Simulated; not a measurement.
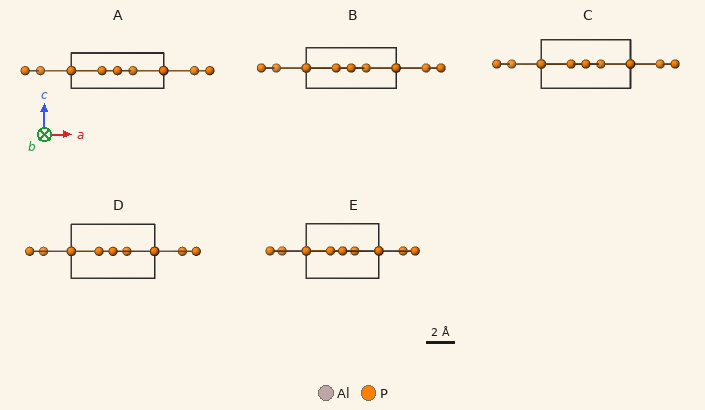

5 geometries from one relaxation of solid AlP5 (a generated structure, set up in P6/mmm) (coarse preliminary run), in shuffled order. The picture is a ball-and-stick view of the cell of the calculation, seen along the b axis.

Computed with DFT PBE, scalar-relativistic, plane waves, PAW. Settings: plane-wave cutoff 420 eV; k-point mesh 3 × 3 × 4; occupations gaussian; smearing width 0.1 eV; no spin polarisation; cell and atoms relaxed; force threshold 0.04 eV/Å; at most 70 steps.

Question: Put them in the order of the run, from the start to the converged end.

Answer: E, D, C, B, A. They are steps 0, 3, 6, 9, 17, at +2346 meV per atom, +649 meV per atom, +436 meV per atom, +221 meV per atom relative to the last. Over 15 accepted moves (17 points after the start) the energy falls by 2346 meV per atom. All forces vanish by symmetry, so only the cell relaxes. The pressure goes from 57.83 to 0.02 GPa. The SCF was repeated twice at an unchanged geometry on a basis and grid sized afresh for the cell, which shifted the energy by 35.7 meV per atom at most. No atom moves by more than 0.005 Å relative to the cell. Cell: a = b 6.018 → 7.656 Å (+27.2 %), c 3.928 → 2.532 Å (−35.5 %). Volume +4.3 %. Among the contacts that change: P–P 3.928 → 2.532 Å, Al–Al 3.928 → 2.532 Å, Al–P 3.009 → 3.828 Å, P–P 1.737 → 2.210 Å. The space group stays P6/mmm (No. 191).

Limits of the set-up: the k-point mesh may be coarse for a cell with partly filled bands.

The PBE cell relaxation behind this (6 atoms in its input) needed 2.2 min of wall time on one thread of Intel Xeon at 2.5 GHz (Skylake/Cascade Lake), with a peak memory of 0.38 GiB. Launch command: `dft run input.yaml --threads 1 --pin off --max-ram 2560MiB --backend cpu --events-out ev --progress --plain --runs-dir out`. The host was shared, and the program was a development build.
